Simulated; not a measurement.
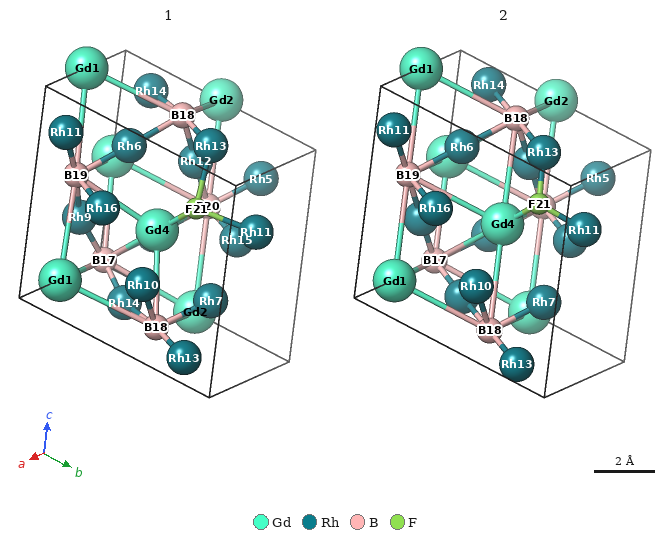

Two geometries of a defect cell of composition Gd4B4Rh12F, drawn at one scale. One is the start of a relaxation, the other its converged end. A ball-and-stick model of the cell of the calculation (origin shifted), seen from a free direction.

These are results of DFT PBEsol, scalar-relativistic, plane waves, PAW, not measurements. Set-up: plane-wave cutoff 420 eV; k-point mesh 4 × 4 × 4; occupations gaussian; smearing width 0.05 eV; mesh shifted by (0.5, 0.5, 0.5); collinear spin; atoms relaxed in a fixed cell; force threshold 0.03 eV/Å; at most 40 steps.

Q: Which of the two is the end point?

A: Structure 1 is the relaxed one. Atoms near the defect were shaken at random by about 0.05 Å in each direction, so part of the fall in energy undoes that. After 6 geometry steps the energy has fallen by 4.885 eV per cell of the calculation. Largest force component: 7.2 eV/Å at the start, 0.026 eV/Å at the end. The largest move is that of a Gd atom, 0.49 Å roughly along [−1 −1 −1]. Largest moves by element: Gd 0.49 Å, F 0.37 Å, Rh 0.25 Å, B 0.18 Å. The cell doesn't change. Some distances before and after: B–Gd 3.459 → 2.801 Å, Gd–Rh 2.976 → 3.628 Å, Gd–Rh 3.092 → 3.626 Å, B–F 1.829 → 2.361 Å. Bond angles that change, for instance: B–Rh–B 179.3° → 158.3°, B–Rh–B 177.5° → 158.3°, Rh–F–Rh 114.2° → 98.4°.

Limits of the set-up: the periodic images lie only 7.2 Å apart, so the values are limited by the cell's size.

The PBEsol relaxation behind this (21 atoms in its input) took 13 min (wall time) on 8 threads of Arm Neoverse V2, with a peak memory of 4.3 GiB. The command was `dft run input.yaml --threads 8 --pin off --max-ram 14336MiB --backend cpu --events-out ev --progress --plain --runs-dir out`. The host was shared with other jobs. The program was a development build.
